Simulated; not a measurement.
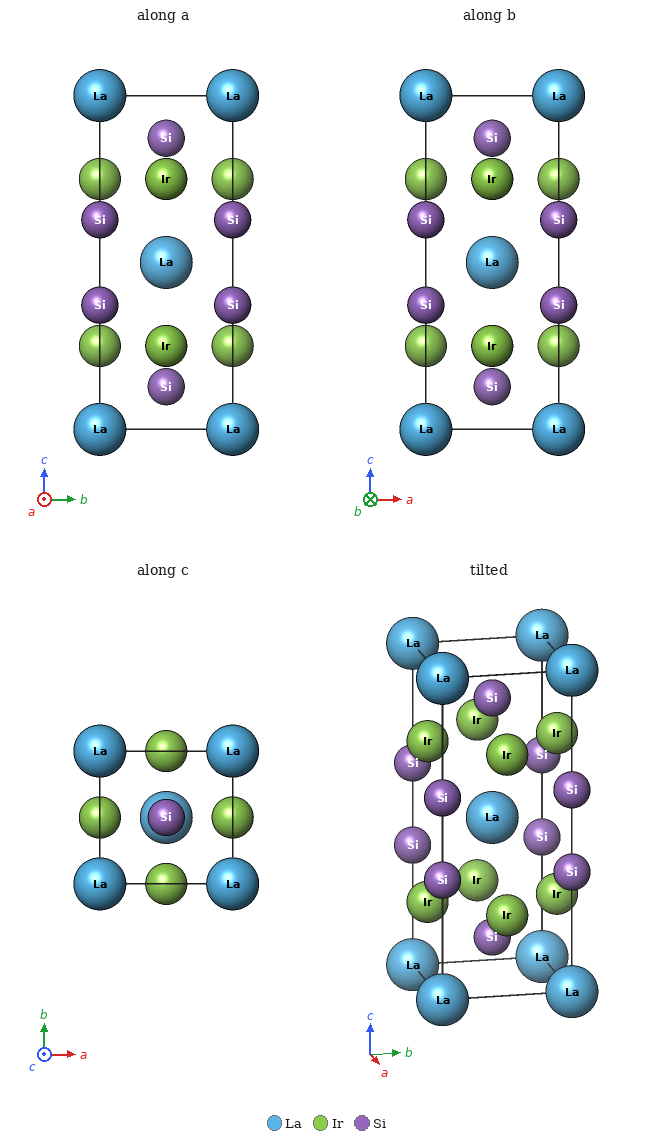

The figure gives a spheres-only picture of the atoms, viewed along the a axis, along the b axis, along the c axis and slightly off an axis. The conventional unit cell is drawn as a box.

Lattice parameters: a = 4.1367 Å, b = 4.1367 Å, c = 10.3974 Å, α = 90.000°, β = 90.000°, γ = 90.000°.

### Transcribe the picture into a CIF in P1 with every atom of the cell, with free fractional coordinates to two decimals.

```cif
data_structure
_symmetry_space_group_name_H-M 'P 1'
_symmetry_Int_Tables_number 1
_cell_length_a 4.1367
_cell_length_b 4.1367
_cell_length_c 10.3974
_cell_angle_alpha 90.000
_cell_angle_beta 90.000
_cell_angle_gamma 90.000
_cell_volume 177.92
loop_
_atom_site_label
_atom_site_type_symbol
_atom_site_fract_x
_atom_site_fract_y
_atom_site_fract_z
_atom_site_occupancy
La1 La 0.00 0.00 0.00 1
Ir1 Ir 0.00 0.50 0.25 1
Ir2 Ir 0.50 0.00 0.25 1
Si1 Si 0.00 0.00 0.37 1
Si2 Si 0.50 0.50 0.13 1
La2 La 0.50 0.50 0.50 1
Ir3 Ir 0.50 0.00 0.75 1
Ir4 Ir 0.00 0.50 0.75 1
Si3 Si 0.50 0.50 0.87 1
Si4 Si 0.00 0.00 0.63 1
```

It goes back to a structure type known for this compound. Earlier steps of the study may have refined or changed the cell and positions. The program was used for an electronic-structure calculation on it.

At this level of theory the cell isn't at rest (stretched, at -4 GPa), so its distances can differ from those at equilibrium, the more so the softer the solid.

Timing: the HSE06 single point behind this (5 atoms in its input) took 3.6 min on 4 threads of Arm Neoverse V2, with a peak memory of 6 GiB. The command was `dft run input.yaml --threads 4 --pin off --max-ram 8192MiB --backend cpu --events-out ev --progress --plain --runs-dir out`. The host was shared with other jobs. The program was a development build.
